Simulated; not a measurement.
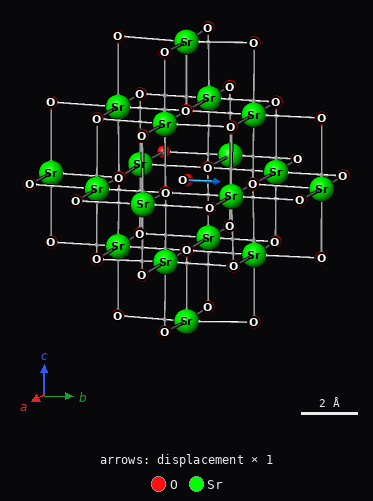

A relaxation of a defect cell of composition O₃₃Sr₃₁ (cell charge +1). The starting structure is drawn; blue arrows show the displacements, at their true length.

Style: ball-and-stick. Shown: the atoms within 5.8 Å of the atom that moves most (axes of the cell of the calculation (origin shifted)), slightly off an axis.

These are results of an electronic-structure code, DFT, PBEsol, PAW, plane waves, not measurements. Set-up: plane-wave cutoff 420 eV; k-point mesh 1 × 1 × 1; mesh shifted by (0.25, 0.25, 0.25); collinear spin; atoms relaxed in a fixed cell; force threshold 0.03 eV/Å; at most 80 steps.

**Which element moves most?**

Oxygen: up to 1.34 Å, against 0.13 Å for strontium.

**What did the optimiser do to the structure, and how much energy did it gain?**

An O atom moves most: 1.34 Å along +b. Largest moves by element: O 1.34 Å, Sr 0.13 Å. The lattice vectors keep their values. Near-neighbour distances that change, for instance: O–O 2.491 → 1.371 Å, O–Sr 3.573 → 2.827 Å, O–Sr 3.625 → 2.889 Å, O–Sr 3.544 → 2.828 Å. New near contacts form, among them: O–O (2.49 → 1.37 Å), O–Sr (3.54 → 2.83 Å), O–Sr (3.57 → 2.83 Å), O–Sr (3.60 → 2.89 Å). Bond angles that change, for instance: O–Sr–O 89.2° → 101.2°, O–Sr–O 90.4° → 101.8°, O–Sr–O 90.6° → 101.9°. The energy falls by 3.432 eV per cell of the calculation in 14 geometry steps. The largest force component goes from 1.1 to 0.015 eV/Å. The program noted that the starting moments weren't kept. Cost: 32 s on 1 × NVIDIA GB300 Max-Q with 8 threads of Arm Neoverse-V2, peak memory 1.9 GiB.

Limits of the set-up: the cell is charged, on a uniform background, and energies carry no finite-size correction.
